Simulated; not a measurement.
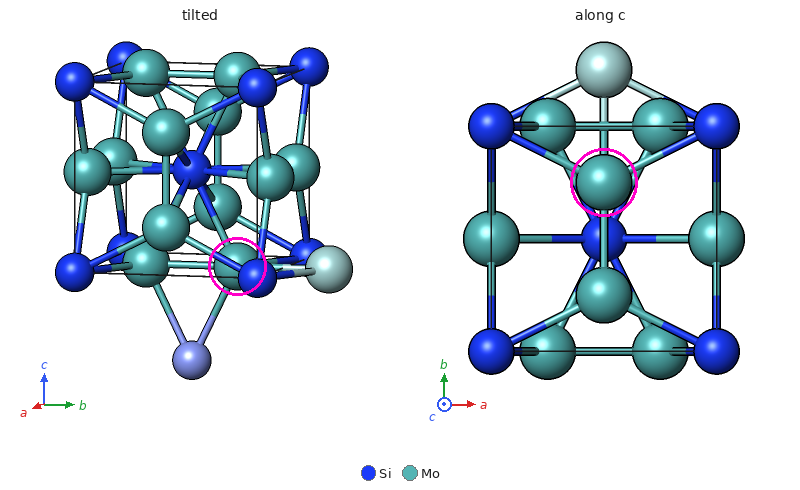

Crystal structure, ball-and-stick style, seen slightly off an axis and along the c axis. The unit cell is outlined; an atom on or near a face, edge or corner is repeated at each equivalent position. The neighbours of the ringed atom that lie outside the box are added in fainter colours.

The lattice constants are a = 4.89 Å, b = 4.89 Å, c = 4.94 Å, α = 90.00°, β = 90.00°, γ = 90.00°.

Q: What is the chemical formula?

A: SiMo3. The cell holds 2 Si, 6 Mo, counting shared atoms by their share.

Q: What is the coordination of Si?

A: Twelve Mo at about 2.7 Å.

Q: How far does the bonding extend?

A: The bonds build a three-dimensional framework.

Q: If the small displacements are ignored, what structure is it?

A: Strictly the space group is P4_2/mmc (No. 131, within 0.01 Å). It is a distorted form of a primitive cubic structure, space group Pm-3n (No. 223) within 0.25 Å: Cr₃Si (A15) type.

Provenance: a structure as deposited in the Crystallography Open Database. The cell was then strained or its atoms displaced on purpose. The atoms were relaxed in a fixed cell with the program, DFT, PBE, plane-wave PAW, scalar-relativistic.

Timing: the run behind this (8 atoms in its input) took 46 s on one thread of Intel Xeon 6975P-C (Granite Rapids), with a peak memory of 0.97 GiB. Launch command: `dft run input.yaml --threads 1 --pin off --max-ram 3072MiB --backend cpu --events-out ev --progress --plain --runs-dir out`. The host was shared, and the program was a development build.
